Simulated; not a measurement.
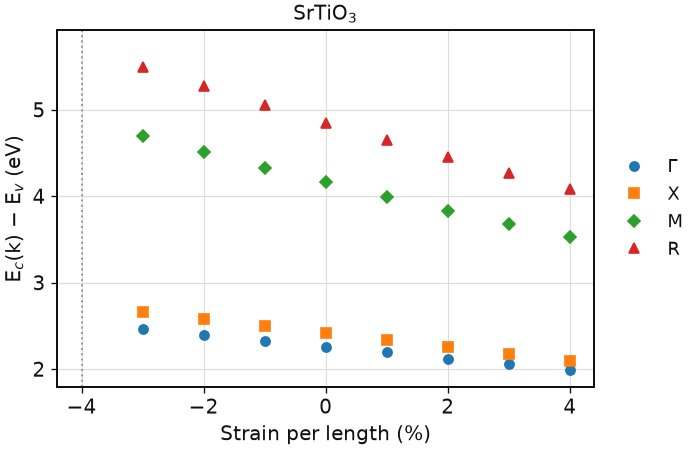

Lowest conduction level at each named k point, counted from the valence-band top at R. The names follow the standardised cell of this lattice; in reduced coordinates of the cell that was run, X is (0, 0.5, 0), M is (0.5, 0.5, 0) and R is (0.5, 0.5, 0.5). One run is left out (dotted line).

System: cubic perovskite-type SrTiO₃, space group Pm-3m, 5 atoms in the cell, relaxed with r2SCAN; unstrained, cubic a = 3.907 Å. All lengths are scaled by the strain listed; symmetry fixes the atoms. Points keep the names and reduced coordinates of the unstrained primitive cell. Level of theory: r2SCAN, built-in PAW set, no spin polarisation, no spin-orbit coupling, 6×6×6 k mesh, 500 eV cutoff.

```csv
strain,Γ (eV),X (eV),M (eV),R (eV)
−3 %,2.46,2.66,4.69,5.50
−2 %,2.39,2.58,4.51,5.27
−1 %,2.33,2.50,4.33,5.06
0 %,2.26,2.42,4.16,4.85
+1 %,2.19,2.33,3.99,4.65
+2 %,2.12,2.25,3.83,4.45
+3 %,2.05,2.17,3.67,4.27
+4 %,1.98,2.09,3.52,4.09
```

What does the missing run, at −4 %, give?

Answer. Fits through the other points give 2.53 eV at Γ (a straight line), 2.74 eV at X (a straight line), 4.88 eV at M (a parabola) and 5.73 eV at R (a parabola). The run itself gives 2.52, 2.74, 4.88 and 5.73 eV, within 0.01 eV of the estimates.

How fast do the levels move with strain?

Answer. Straight lines through the points have slopes of −68 at Γ, −81 at X, −170 at M and −205 at R (meV for each 1 % of strain). The points bend away from straight lines by up to 0.04 eV, so these are means over the range.

The PAW data sets were made with another functional. LDA, GGA and most meta-GGA functionals understate gaps. The cell was built by a generator and needn't be a form met in nature.

Timing: 9 timed runs behind this (r2SCAN single point; inputs of 5 atoms) needed 2.1 to 7.3 s of wall time each (median 2.4 s), on 2 threads of AMD EPYC 7R13 (Zen 3), where recorded. Some hosts were shared, so the times are rough. The program was a development build.
